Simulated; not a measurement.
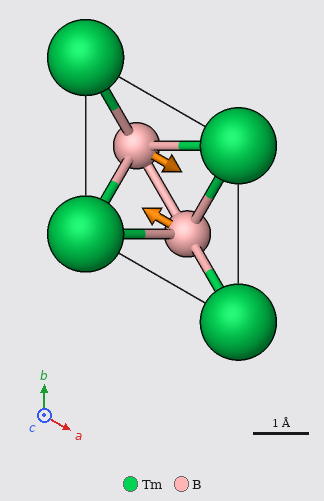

One vibrational mode of crystalline TmB₂ (a generated structure) at the zone centre. Displacements are drawn as orange arrows; their common scale and sign are arbitrary. A ball-and-stick model of the cell of the calculation, seen along the c axis.

Theory: DFT PBE, scalar-relativistic, plane waves, PAW; 4f electrons in the core of a trivalent norm-conserving potential.

The input:
```yaml
crystal:
  lattice:
    - [3.2536493032, 0.0, 0.0]
    - [-1.6268246516, 2.8177429515, 0.0]
    - [0.0, 0.0, 3.7671003277]
  atoms:
    - { symbol: Tm, position: [0.0, 0.0, 0.0] }
    - { symbol: B, position: [0.3333333333, 0.6666666667, 0.5] }
    - { symbol: B, position: [0.6666666667, 0.3333333333, 0.5] }
basis:
  ecutwfc: 690
kpoints:
  mp_grid: { grid: [18, 18, 12] }
hamiltonian:
  xc: pbe
  pseudopotentials:
    kind: paw
    paw: { Tm: "pseudopotentials/pbe/nc/lanthanide_3plus/Tm.nc.paw" }
scf:
  occupations: { method: fermi_dirac, width: 0.15 }
output:
  eigenvalues: true
phonons:
  method: dfpt
  eigenvectors: true
  qmesh: [3, 3, 2]
  temperatures: { t_max: 1000, t_step: 100 }
  qpath:
    path:
      - [[0.0, 0.0, 0.0], [0.5, 0.0, 0.0], [0.33333333, 0.33333333, 0.0], [0.0, 0.0, 0.0], [0.0, 0.0, 0.5], [0.5, 0.0, 0.5], [0.33333333, 0.33333333, 0.5], [0.0, 0.0, 0.5]]
      - [[0.5, 0.0, 0.5], [0.5, 0.0, 0.0]]
      - [[0.33333333, 0.33333333, 0.5], [0.33333333, 0.33333333, 0.0]]
    npoints: 8
```

Run as
```bash
dft run input.yaml --threads 1 --pin off --max-ram 2560MiB --backend cpu --events-out ev --progress --plain --runs-dir out
```

The frequencies depend somewhat on the k-mesh and the smearing.

**Give the symmetry, activity and frequency of this mode.**

This is the E₂g mode (doubly degenerate; one member of the set is drawn) at 656 cm⁻¹, the highest optical level, Raman-active by symmetry. The Tm atoms stay at rest; atoms of one kind move against one another, with no net shift of their sublattice; it stretches short B–B bonds (1.88 Å).

Run time: the PBE phonon run behind this took 58 min on one thread of Arm Neoverse V1, with a peak memory of 1.8 GiB. The host was shared with other jobs. The program was a development build.
